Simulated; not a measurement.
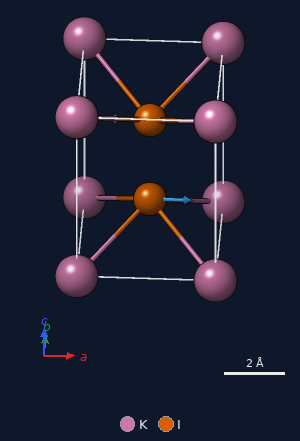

The lowest optical mode of solid KI₂ (a generated structure), space group P4/mmm (No. 123), at the zone centre. Displacements are drawn as blue arrows; their common scale and sign are arbitrary. Style: ball-and-stick. Shown: the cell of the calculation, from a free direction.

Computed with DFT PBE, scalar-relativistic, plane waves, PAW.

Input file:
```yaml
crystal:
  lattice:
    - [4.7121069401, 0.0, 0.0]
    - [0.0, 4.7121069401, 0.0]
    - [0.0, 0.0, 6.5421084642]
  atoms:
    - { symbol: K, position: [0.0, 0.0, 0.0] }
    - { symbol: I, position: [0.5, 0.5, 0.2518760829] }
    - { symbol: I, position: [0.5, 0.5, 0.7481239171] }
basis:
  ecutwfc: 420
kpoints:
  mp_grid: { grid: [10, 10, 8] }
hamiltonian:
  xc: pbe
scf:
  occupations: { method: fermi_dirac, width: 0.15 }
output:
  eigenvalues: true
phonons:
  method: dfpt
  eigenvectors: true
  qmesh: [2, 2, 1]
  temperatures: { t_max: 1000, t_step: 100 }
  qpath:
    path:
      - [[0.0, 0.0, 0.0], [0.0, 0.5, 0.0], [0.5, 0.5, 0.0], [0.0, 0.0, 0.0], [0.0, 0.0, 0.5], [0.0, 0.5, 0.5], [0.5, 0.5, 0.5], [0.0, 0.0, 0.5]]
      - [[0.0, 0.5, 0.0], [0.0, 0.5, 0.5]]
      - [[0.5, 0.5, 0.0], [0.5, 0.5, 0.5]]
    npoints: 8
```

Command:
```bash
dft run input.yaml --threads 1 --pin off --max-ram 2560MiB --backend cpu --events-out ev --progress --plain --runs-dir out
```

The frequencies depend somewhat on the k-mesh and the smearing.

**Is this crystal at a minimum with respect to the drawn distortion?**

Yes: this softest mode has a real frequency, and so have all others here. That speaks for this wave vector alone: the rest of the zone isn't judged here. This is the E_g mode (doubly degenerate; one member of the set is drawn) at 1.64 THz, the lowest optical level, Raman-active by symmetry. The K atoms stay at rest; atoms of one kind move against one another, with no net shift of their sublattice.

Limits of the set-up: an odd number of electrons was run without spin polarisation, which fails if the electron would localise.

Time and hardware: the PBE phonon run behind this took 14 min (wall time) on one thread of Arm Neoverse V1, with a peak memory of 1.6 GiB. The host was shared, so the time is rough. The program was a development build.
